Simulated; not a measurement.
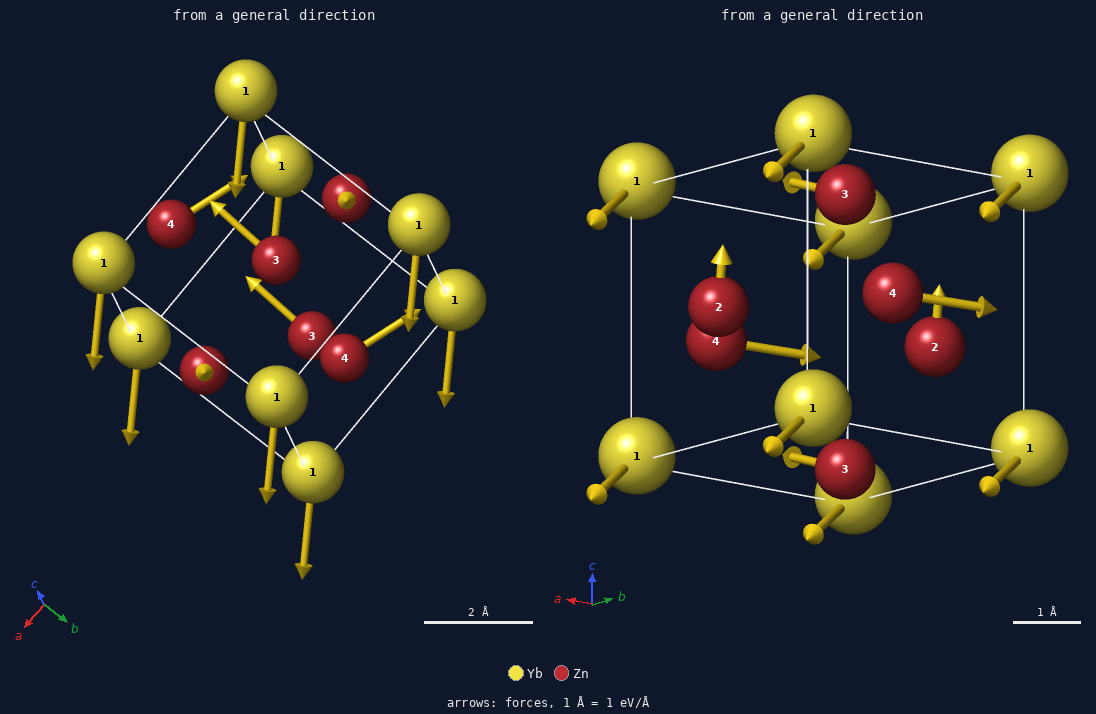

A spheres-only rendering, viewed from two general directions. One simulation cell is framed, with atoms on its boundary repeated. The arrows are the computed forces on the atoms.

System: YbZn3. Theory: DFT PBE, scalar-relativistic, plane waves, PAW. Numerical settings: a kinetic-energy cutoff of 420 eV, k-grid 8×8×8, Gaussian smearing of 0.05 eV, no spin polarisation (a spin-restricted run, not always the ground state).

Judging by the arrows, is the geometry relaxed?

Answer. No. The atoms still feel forces of up to about 1.5 eV/Å, far above a usual threshold of 0.01 to 0.03 eV/Å.

On which atom is the force largest?

Answer. Yb1, about 1.5 eV/Å.

On average, how strongly is each element pushed?

Answer. Mean magnitudes: about Yb 1.5 eV/Å, Zn 1 eV/Å.

Origin of the cell: a structure type filled with these elements by a generator (whether the compound takes this form wasn't checked). The cell was then strained or its atoms displaced on purpose. It went into a calculation with the program.

The PBE single point behind this (4 atoms in its input) needed 37 s on 2 threads of Arm Neoverse V2, with a peak memory of 0.74 GiB. Command: `dft run input.yaml --threads 2 --pin off --max-ram 2662MiB --backend cpu --events-out ev --progress --plain --runs-dir out`. The host was shared with other jobs. The program was a development build.
